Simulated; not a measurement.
Input file:

```
crystal:
  lattice:
    - [3.2743131036, 0.0, 0.0]
    - [0.0, 3.2743131036, 0.0]
    - [0.0, 0.0, 3.2743131036]
  atoms:
    - { symbol: Bi, position: [0.5, 0.5, 0.5] }
basis:
  ecutwfc: 500
kpoints:
  mp_grid: { grid: [16, 16, 16] }
  band_path:
    path:
      - [[0.0, 0.0, 0.0], [0.0, 0.5, 0.0], [0.5, 0.5, 0.0], [0.0, 0.0, 0.0], [0.5, 0.5, 0.5], [0.0, 0.5, 0.0]]
      - [[0.5, 0.5, 0.5], [0.5, 0.5, 0.0]]
    npoints: 14
hamiltonian:
  xc: r2scan
scf:
  occupations: { method: gaussian, width: 0.1 }
  n_extra_bands: 6
output:
  forces: true
  stress: true
  eigenvalues: true
  populations: true
  dos: { projected: true, de: 0.02, nscf_kmesh: { grid: [20, 20, 20] } }
  bader: true
  write_density: true
  write_potential: true
  elf: true
  volumetric_format: npy
```

Launched as:

```sh
dft run input.yaml --threads 1 --pin off --max-ram 2560MiB --backend cpu --events-out ev --progress --plain --runs-dir out
```

Below, planes, directions and counts refer to the conventional cell (a = 3.27 Å, b = 3.27 Å, c = 3.27 Å, α = 90.00°, β = 90.00°, γ = 90.00°).

Space group Pm-3m; a structure generated by program, which may or may not match a known phase; computed without spin polarisation.

These are results of an electronic-structure code, DFT r2SCAN, scalar-relativistic, plane waves, PAW, not measurements.

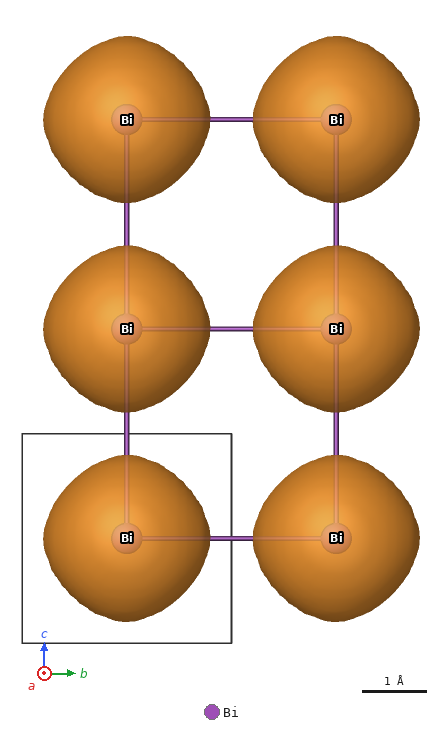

Bi. Isosurface of the valence electron density at 0.3 e/Å³ (orange), seen along the a axis. Sticks mark near contacts.

Core electrons are frozen (PAW), and the valence fields are smoothed inside the atomic spheres.

What does this surface tell about the bonding?

At this value the density breaks into separate islands; it holds about 80 % of the electrons treated as valence (semicore included). It bridges none of the near contacts. It is pinched off along the sampled Bi–Bi (3.27 Å) contacts. On the grid the lowest density along these lines, outside the cores, is 0.21 e/Å³ (Bi–Bi, 3.27 Å).

Does the calculation give a band gap?

It has no gap at the Fermi level at this level of theory.

Run time: the r2SCAN single point behind this needed 43 s (wall time) on one thread of Intel Xeon at 2.5 GHz (Skylake/Cascade Lake), with a peak memory of 0.46 GiB. The host was shared, so the time is rough. The program was a development build.
